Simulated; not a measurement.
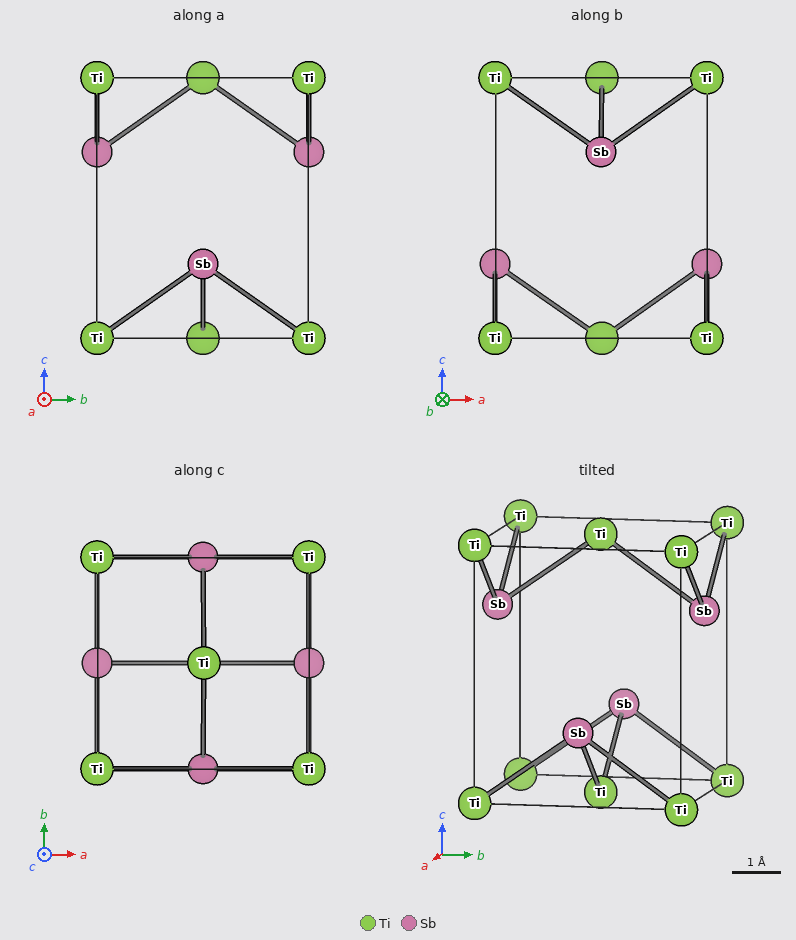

Ball-and-stick model, viewed along the a axis, along the b axis, along the c axis and slightly off an axis. The wireframe shows the unit cell.

Lattice parameters: a = 4.4361 Å, b = 4.4361 Å, c = 5.4583 Å, α = 90.000°, β = 90.000°, γ = 90.000°.

Q: Transcribe the picture into a CIF in P1 with every atom of the cell, with free fractional coordinates to two decimals.

A:
```cif
data_structure
_symmetry_space_group_name_H-M 'P 1'
_symmetry_Int_Tables_number 1
_cell_length_a 4.4361
_cell_length_b 4.4361
_cell_length_c 5.4583
_cell_angle_alpha 90.000
_cell_angle_beta 90.000
_cell_angle_gamma 90.000
_cell_volume 107.41
loop_
_atom_site_label
_atom_site_type_symbol
_atom_site_fract_x
_atom_site_fract_y
_atom_site_fract_z
_atom_site_occupancy
Ti1 Ti 0.00 0.00 0.00 1
Sb1 Sb 0.50 0.00 0.71 1
Ti2 Ti 0.50 0.50 0.00 1
Sb2 Sb 0.00 0.50 0.29 1
```

It goes back to a structure type filled with these elements by a generator (whether the compound takes this form wasn't checked). The cell was then strained or its atoms displaced on purpose. An electronic-structure calculation with the program was run on it.

The PBEsol single point behind this (4 atoms in its input) took 10 s of wall time on 4 threads (processor not recorded). The program was a development build.
